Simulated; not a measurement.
System MoSe2 (space group R3m, No. 160); source of the atomic positions: the input geometry of an electronic-structure calculation (not necessarily at equilibrium); the starting structure was generated, so it need not be a known form of this composition.

```
Mo Se
1.0
     3.30831    0.00000    0.00000
    -1.65416    2.86508    0.00000
     0.00000    0.00000   19.59937
Mo Se
3 6
Direct
  0.00000 0.00000 0.00002
  0.66667 0.33333 0.33336
  0.33333 0.66667 0.66669
  0.33333 0.66667 0.24884
  0.66667 0.33333 0.08447
  0.00000 0.00000 0.58217
  0.33333 0.66667 0.41781
  0.66667 0.33333 0.91550
  0.00000 0.00000 0.75114
```

Describe the stacking along c, with columns A (0, 0), B (1/3, 2/3), C (2/3, 1/3) of the hexagonal mesh.

Mo(A) – Se(C) – Se(B) – Mo(C) – Se(B) – Se(A) – Mo(B) – Se(A) – Se(C) (nine layers in 19.60 Å).

Se layers alone: CBBAAC, a sequence in which some neighbouring layers lie directly above each other.

Mo: three trigonal-prismatic sites in each hexagonal cell. Three of the six gaps between Se layers are empty, 3.22 Å wide.

Polytype symbol 3R, the symbol of a layered MX2 polytype (number of slabs in the repeat and lattice).

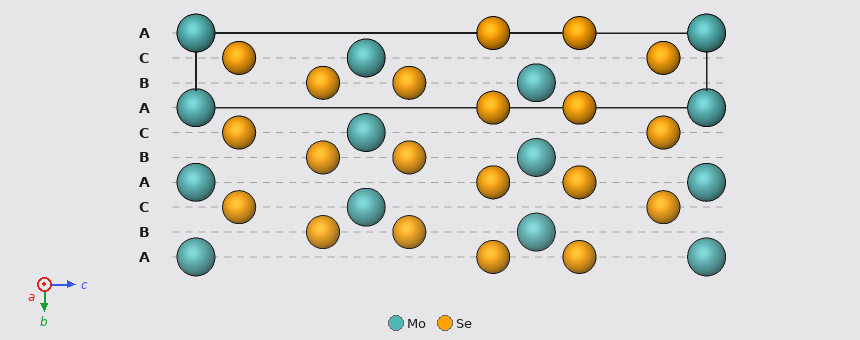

The picture looks along a close-packed row of the hexagonal mesh; c points to the right. The dashed lines mark the three columns A (0, 0), B (1/3, 2/3) and C (2/3, 1/3). The sequence starts with the first layer at or above the cell's origin.

Run time: the PBEsol single point behind this (3 atoms in its input) needed 2.9 s of wall time on 4 threads (processor not recorded). Launch command: `dft run input.yaml --threads 4 --pin off --max-ram 3686MiB --backend cpu --events-out ev --progress --plain --runs-dir out`. The program was a development build.
